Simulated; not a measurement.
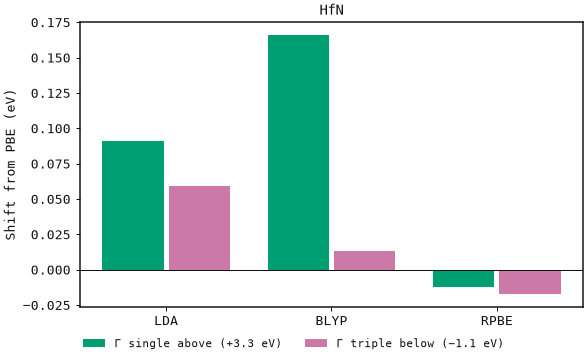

Levels near the Fermi level of CsCl-type HfN, space group Pm-3m (No. 221), 2 atoms in the cell (cubic a = 2.825 Å), a metal, by four methods on one cell, as shifts from PBE. Each level is counted from the Fermi level of its run and named by k point, degeneracy (spin aside) and side; the legend gives its PBE energy.

Question: Which method departs most from PBE, and how?

Answer: BLYP: it moves Γ single above by +0.17 eV and Γ triple below by +0.01 eV.

| method | Γ single above (eV) | Γ triple below (eV) |
| --- | --- | --- |
| LDA | 3.37 | −1.02 |
| BLYP | 3.45 | −1.06 |
| PBE | 3.28 | −1.08 |
| RPBE | 3.27 | −1.09 |

Settings. LDA: built-in PAW, 9×9×9 k mesh, 420 eV cutoff, Fermi-Dirac smearing of 0.05 eV. BLYP: built-in PAW, 9×9×9 k mesh, 420 eV cutoff, Fermi-Dirac smearing of 0.05 eV. PBE: built-in PAW, 9×9×9 k mesh, 420 eV cutoff, Fermi-Dirac smearing of 0.05 eV. RPBE: built-in PAW, 9×9×9 k mesh, 420 eV cutoff, Fermi-Dirac smearing of 0.05 eV. No run carries moments or holds spin-orbit coupling.

Spin-orbit coupling is left out, which matters for Hf. The usual form of HfN is rocksalt. LDA, BLYP and RPBE: the PAW data sets were made with another functional. The Fermi levels are those of this mesh and smearing.

Wall-clock times with 2 atoms in the input: LDA single point, 0.75 s; PBE single point, 0.85 s; BLYP single point, 0.93 s; RPBE band structure, 1.7 s. They ran on 2 threads of Intel Xeon at 2.7 GHz. Each time covers all that its run computed. The hosts were shared, so the times are rough. The program was a development build.
